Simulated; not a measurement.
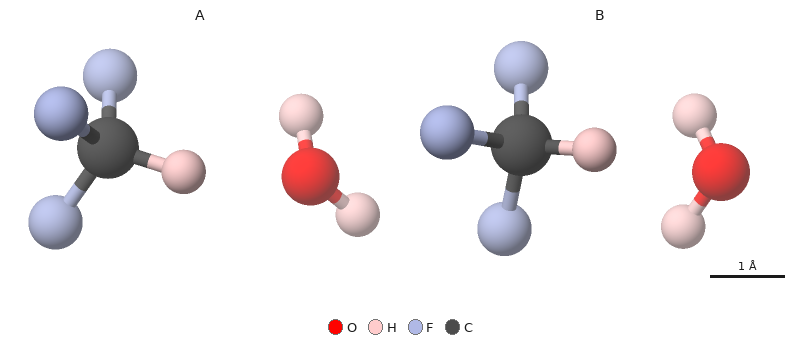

Two geometries of CH$_{3}$F$_{3}$O, drawn at one scale. One is the start of a relaxation, the other its converged end. A ball-and-stick model, seen at a tilt.

Level of theory: RKS revPBE-D4/def2-SVP. Set-up: no spin polarisation; force threshold 0.02 eV/Å; at most 40 steps.

Which of the two is the end point?

Answer. Structure B is the relaxed one. The run prepares the start of a later molecular dynamics calculation, from a guessed geometry. The energy falls by 2.65 kcal/mol in 20 accepted moves (24 points after the start). The largest force component goes from 1.1 to 0.0081 eV/Å. The line search rejected the trial steps at points 9, 13, 16, 23 of the run, counted from 0. The atom that moves furthest after the best rigid fit is an H atom (1.03 Å). By element the largest moves are H 1.03 Å, F 0.70 Å, C 0.19 Å, O 0.16 Å. Near-neighbour distances that change, for instance: C–F 1.330 → 1.358 Å, H–O 0.960 → 0.976 Å, C–H 1.102 → 1.108 Å. Bond angles that change, for instance: H–O–H 106.8° → 101.6°.

Limits of the set-up: the start holds two separate molecules, 2.3 Å apart at their closest, whose relative position is a soft coordinate.

The revPBE-D4/def2-SVP relaxation behind this (8 atoms in its input) took 20 s of wall time on one thread (processor not recorded). Launch command: `dft run input.yaml --threads 1 --pin off --max-ram 2048MiB --backend cpu --events-out ev --progress --plain --runs-dir out`. The program was a development build.
